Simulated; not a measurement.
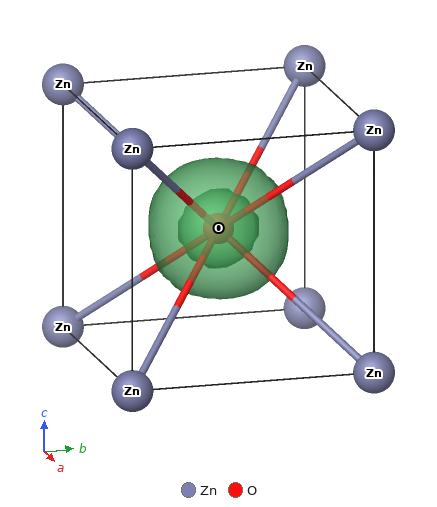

Figure. ZnO. Isosurface of the electron localisation function at 0.75 (green), seen slightly off an axis. Only the valence region is drawn (cores and ρ < 0.01 e/Å³ removed). Sticks mark near contacts.

Space group Pm-3m; started from the CsCl prototype, which need not be the ambient phase; computed pressure about 9 GPa in this cell.

Level of theory: DFT, PBE, plane waves, PAW.

```xyz
2
Lattice="2.6462 0.0000 0.0000 0.0000 2.6462 0.0000 0.0000 0.0000 2.6462" Properties=species:S:1:pos:R:3 pbc="T T T"
Zn    0.0000    0.0000    0.0000
O     1.3231    1.3231    1.3231
```

> Identify the bonds, lone pairs and shells in this picture.

The surface consists of one region wrapped around O (its valence shell), counted in one cell of 2 atoms. Regions shared between cells count once. Along the contacts the grid gives the following. Zn–O (2.29 Å): the ELF peaks at about 0.80 in the valence shell of O, 0.6 Å from its nucleus, and drops to about 0.10 between the two atoms (no localised pair shows between them).

The PBE single point behind this (2 atoms in its input) took 0.33 s of wall time on 4 threads of Arm Neoverse V1. The command was `dft run input.yaml --threads 4 --pin off --max-ram 3686MiB --backend cpu --events-out ev --progress --plain --runs-dir out`. The host was shared, so the time is rough. The program was a development build.
